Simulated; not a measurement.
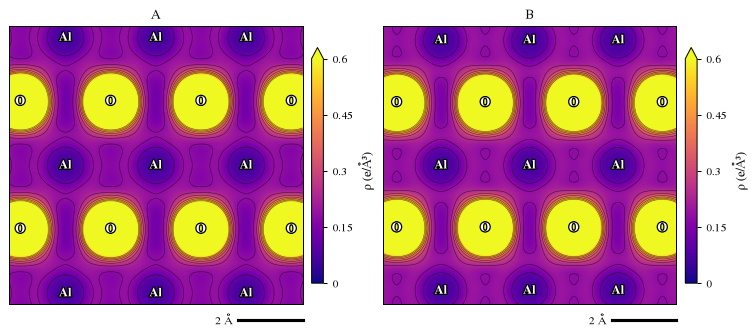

AlO. The valence electron density of two cells that differ in size, on the (011̄) plane of each (indices in the axes of the calculation cell), at one length scale and on one colour scale; one has 10.2 and the other 10.8 Å³ an atom.

Space group Pm-3m; a generated structure, not necessarily the stable one.

Theory: Kohn-Sham DFT of a periodic cell, PBE, built-in PAW.

The density is the valence pseudo-density of a PAW calculation; it isn't the true density close to the nuclei.

Q: Which panel shows the smaller cell, and what does the compression change?

A: Panel B is the smaller cell, by 6 % in volume. From the larger cell to the smaller, the shortest Al–O contact goes from 2.41 to 2.37 Å, and the density at its midpoint from 0.24 to 0.27 e/Å³; the pressure goes from −2.5 to 6 GPa.

Two timed runs behind this (PBE single point; inputs of 2 atoms) took 0.53 s of wall time each, on 2 threads of Arm Neoverse V2. The hosts were shared, and the program was a development build.
